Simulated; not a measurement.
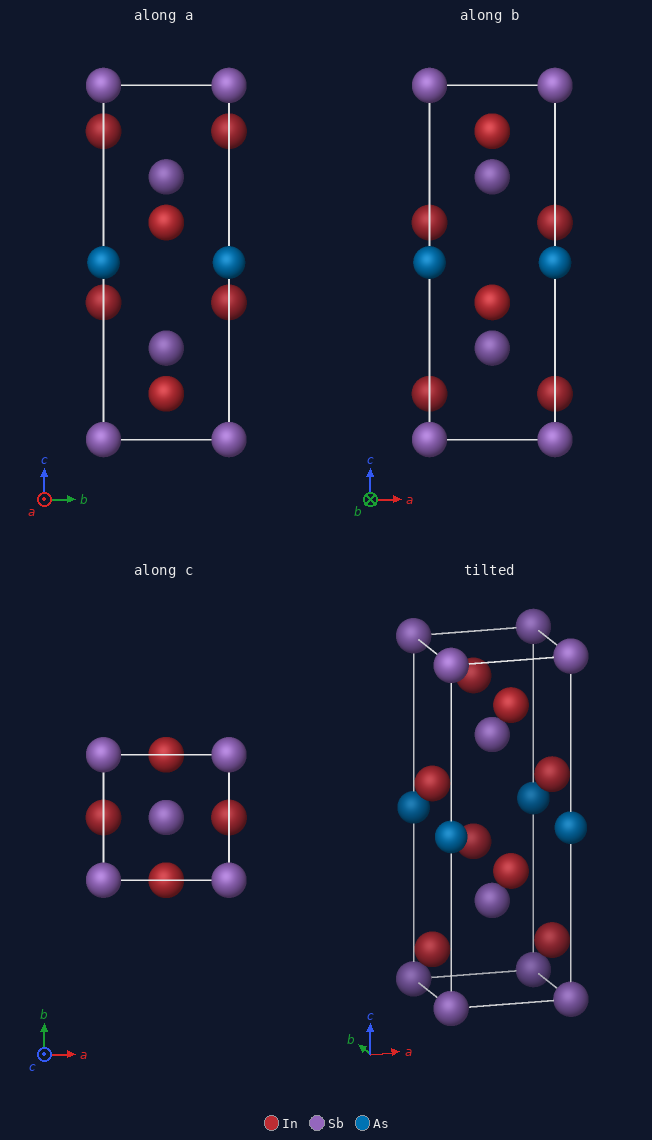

Crystal structure, spheres-only style, seen along the a axis, along the b axis, along the c axis and slightly off an axis. Atoms at the boundary of the conventional unit cell (the box) are drawn once for each face, edge or corner they touch.

Lattice parameters: a = 4.617 Å, b = 4.617 Å, c = 13.030 Å, α = 90.00°, β = 90.00°, γ = 90.00°.

### Transcribe the picture into a table of Wyckoff sites, with free fractional coordinates to two decimals.

Space group P-4m2 (No. 115).
```json
{"atom": "In", "site": "2g", "x": "0.50", "y": "0.00", "z": "0.87"}
{"atom": "In", "site": "2g", "x": "0.50", "y": "0.00", "z": "0.39"}
{"atom": "Sb", "site": "1a", "x": "0.00", "y": "0.00", "z": "0.00"}
{"atom": "Sb", "site": "2f", "x": "0.50", "y": "0.50", "z": "0.26"}
{"atom": "As", "site": "1d", "x": "0.00", "y": "0.00", "z": "0.50"}
```

Provenance: a structure type filled with these elements by a generator (whether the compound takes this form wasn't checked). The structure drawn was relaxed with the program, DFT PBE, scalar-relativistic, plane waves, PAW.

Run time: the PBE cell relaxation behind this (8 atoms in its input) took 13 min (wall time) on one thread of Intel Xeon at 2.5 GHz (Skylake/Cascade Lake), with a peak memory of 0.93 GiB. The host was shared with other jobs. The program was a development build.
